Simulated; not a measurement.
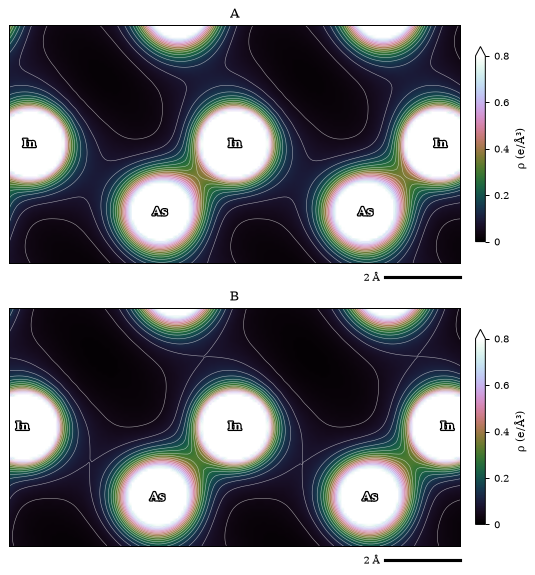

InAs. The valence pseudo-density of two cells that differ in size, on the (111) plane of each (indices in the axes of the calculation cell), at one length scale and on one colour scale: B has 29.9 Å³ an atom and A 27.1.

The calculation used Kohn-Sham DFT of a periodic cell, PBE, built-in PAW.

Core electrons are frozen (PAW), and the valence fields are smoothed inside the atomic spheres.

What changes from the larger cell to the smaller?

From the larger cell to the smaller, In–As goes from 2.79 to 2.69 Å, and the density at its midpoint from 0.31 to 0.36 e/Å³; the pressure goes from −0.6 to 4.3 GPa.

PAW datasets: the set soft_1.

Time and hardware: of two timed runs behind this (PBE single point), the shorter took 3.7 s of wall time and the longer 3.9 s, on 2 threads of Arm Neoverse V1. Shared hosts; development build.
